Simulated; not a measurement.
System: Ca, space group Im-3m (No. 229).

The given structure:
```
CELL_PARAMETERS angstrom
-2.22330 2.22330 2.22330
2.22330 -2.22330 2.22330
2.22330 2.22330 -2.22330
ATOMIC_POSITIONS crystal
Ca 0.00000 0.00000 0.00000
```

One of the inputs:
```
crystal:
  lattice:
    - [-2.1932496504, 2.1932496504, 2.1932496504]
    - [2.1932496504, -2.1932496504, 2.1932496504]
    - [2.1932496504, 2.1932496504, -2.1932496504]
  atoms:
    - { symbol: Ca, position: [0.0, 0.0, 0.0] }
hamiltonian:
  xc: revpbe
  pseudopotentials:
    kind: paw
    paw:
      Ca: "pseudopotentials/Ca.paw"
basis:
  ecutwfc: 420
  fft_grid_basis: typed
kpoints:
  mp_grid: { grid: [11, 11, 11], shift: [0, 0, 0] }
magnetization:
  spin_polarized: false
scf:
  occupations: { method: fermi_dirac, width: 0.1 }
  lower_state_search: "off"
output:
  stress: true
```

Calculation: plane-wave DFT, scalar-relativistic PAW made under PBE with cores redone for the functional, no dispersion; the given relaxed cell is scaled uniformly, energy at zero smearing counts from the unscaled cell, pressure at the given Fermi-Dirac smearing is positive in compression. Level: revPBE, no spin polarisation.

wave cutoff 420 eV; smearing width 0.1 eV; k mesh 11×11×11.

V(given) is 43.96 Å³/atom.

What does the calculation give for the energy change per atom and pressure against V/V(given)? The V/V(given) takes the values 0.88, 0.92, 0.96, 1.00, 1.04, 1.08, 1.12.

A third-order Birch–Murnaghan fit gives V0 = 43.98 Å³/atom, B0 = 16 GPa. The energy change per atom is 37.51 meV at V/V(given) 0.88 and 26.91 meV at 1.12; the lowest computed point is at V/V(given) 1.00 (0.00 meV), and no other minimum shows. The pressure falls from 2.51 GPa at V/V(given) 0.88 to −1.53 GPa at 1.12, and changes sign near 1.00.

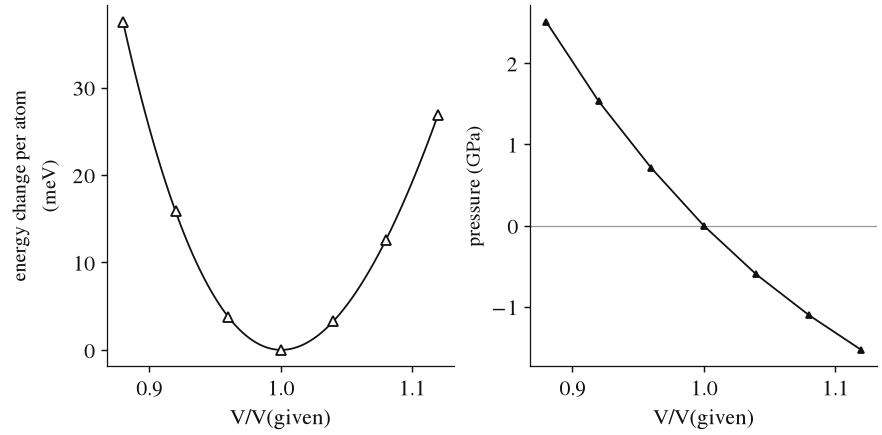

Cost: 7 timed runs behind this (revPBE equation of state) took 0.76 to 0.99 s of wall time each (median 0.81 s), on 2 threads of Arm Neoverse V1. The hosts were shared, and the program was a development build.
